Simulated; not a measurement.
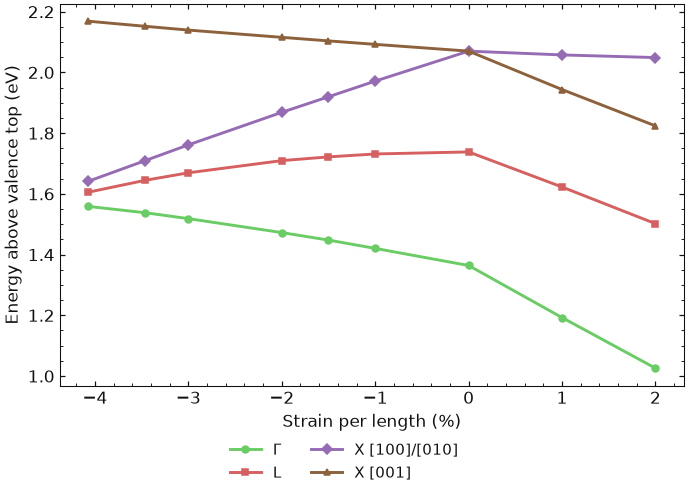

Lowest conduction level at each named k point, counted from the valence-band top at Γ.

System: zincblende GaAs, space group F-43m (No. 216), 2 atoms in the primitive cell, relaxed with r2SCAN; unstrained, cubic a = 5.666 Å. The cell is strained biaxially in the xy plane; the length along z is relaxed again with r2SCAN. Points keep the names of the unstrained cell; those that the strain makes unlike carry their directions on the cubic axes x, y, z. Method: HSE06, built-in PAW set, no spin polarisation, no spin-orbit coupling, 6×6×6 k mesh, 420 eV cutoff.

Question: How does the strain split the X points of the conduction band?

Answer: Unstrained, the X points are equivalent. At −4.07 % the lowest conduction level is 1.64 eV at X [100]/[010] and 2.17 eV at X [001] above the valence top, a splitting of 0.53 eV, or 129 meV for each 1 % of strain on average.

The values:
| strain | Γ (eV) | L (eV) | X [100]/[010] (eV) | X [001] (eV) |
| --- | --- | --- | --- | --- |
| −4.07 % | 1.56 | 1.61 | 1.64 | 2.17 |
| −3.46 % | 1.54 | 1.64 | 1.71 | 2.15 |
| −3 % | 1.52 | 1.67 | 1.76 | 2.14 |
| −2 % | 1.47 | 1.71 | 1.87 | 2.12 |
| −1.5 % | 1.45 | 1.72 | 1.92 | 2.10 |
| −1 % | 1.42 | 1.73 | 1.97 | 2.09 |
| 0 % | 1.36 | 1.74 | 2.07 | 2.07 |
| +1 % | 1.19 | 1.62 | 2.06 | 1.94 |
| +2 % | 1.03 | 1.50 | 2.05 | 1.82 |

The strain splits the threefold valence top at Γ, and levels count from its highest part. Spin-orbit coupling is left out, which matters for As. The k mesh is thin for exact exchange. The PAW data sets were made with another functional.

Run times: 9 timed runs behind this (HSE06 single point; inputs of 2 atoms) took 23 s to 6.1 min of wall time each (median 44 s), on 2 to 4 threads of AMD EPYC 7R13 (Zen 3), where recorded, plus one NVIDIA H100 GPU for 5 of the runs. Launch command of the longest: `dft run input.yaml --threads 2 --pin off --max-ram 2211MiB --backend cpu --events-out ev --progress --plain --runs-dir out`. Some hosts were shared, and the program was a development build.
